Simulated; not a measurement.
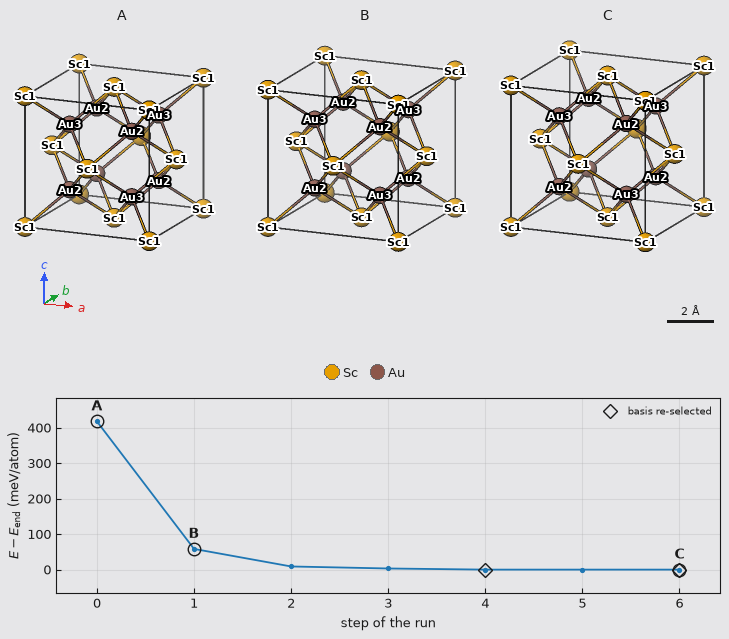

Frames of a relaxation of solid ScAu2 (a generated structure, set up in Fm-3m), marked on the history of the run. Style: ball-and-stick. Shown: the conventional cell (4 times the calculation's cell), slightly off an axis. Lengths and directions refer to the drawn axes.

The start is a swapped structure.

Theory: DFT, PAW plane waves, r2SCAN.

Input
```yaml
crystal:
  lattice:
    - [0.0, 2.960254, 2.960254]
    - [2.960254, 0.0, 2.960254]
    - [2.960254, 2.960254, 0.0]
  atoms:
    - { symbol: Sc, position: [0.0, 0.0, 0.0] }
    - { symbol: Au, position: [0.25, 0.25, 0.25] }
    - { symbol: Au, position: [0.75, 0.75, 0.75] }
  symmetry: { tolerance: 0.0003 }
kpoints:
  mp_grid: { grid: [10, 10, 10], shift: [0, 0, 0] }
magnetization:
  spin_polarized: false
scf:
  occupations: { method: fermi_dirac }
  lower_state_search: "off"
hamiltonian:
  pseudopotentials: { kind: paw }
  xc: r2scan
basis:
  ecutwfc: 500
  fft_grid_basis: typed
relax:
  max_steps: 80
  cell: { p_target: 0.0 }
output:
  forces: true
  stress: true
  eigenvalues: true
  bader: true
  populations: true
  elf: true
  write_potential: true
  volumetric_format: npy
  dos:
    e_range: [-12, 8]
    de: 0.05
    projected: { site_lists: { Au: [Au], Sc: [Sc] } }
checkpoint:
  read: saved_state
```

Launched with:
```bash
dft run input.yaml --threads 2 --pin off --max-ram 2560MiB --backend cpu --events-out ev --progress --plain --runs-dir out
```

> What happens along the run?

No atom moves by more than 0.005 Å relative to the cell. The drawn cell changes as follows: a = b = c 5.921 → 6.404 Å (+8.2 %); the volume changes by +26.6 %. Near-neighbour distances that change, for instance: Sc1–Au2 2.564 → 2.773 Å. The space group stays Fm-3m (No. 225). Over 4 accepted moves (6 points after the start) the energy falls by 418 meV per atom. All forces vanish by symmetry, so only the cell relaxes. The pressure goes from 36.50 to 0.00 GPa. The SCF was repeated twice at an unchanged geometry on a basis and grid sized afresh for the cell, which shifted the energy by 3.2 meV per atom at most. From step 0 to 1: volume +15.3 %, energy −359 meV per atom. From step 1 to 6: volume +9.7 %, energy −58.4 meV per atom.

```csv
step,"E − E(0), meV/atom","pressure, GPa","volume, Å³/atom",note
0,0.00,36.50,17.294,
1,-359.38,10.19,19.949,
2,-408.84,2.95,21.207,
3,-414.52,0.04,21.865,
4,-417.73,0.09,21.865,"same geometry, new basis"
5,-417.73,0.00,21.886,
6,-417.73,0.00,21.886,"same geometry, new basis"
```

The run behind this (3 atoms in its input) took 47 s on 2 threads of Intel Xeon 6975P-C (Granite Rapids), with a peak memory of 0.69 GiB. The host was shared with other jobs. The program was a development build.
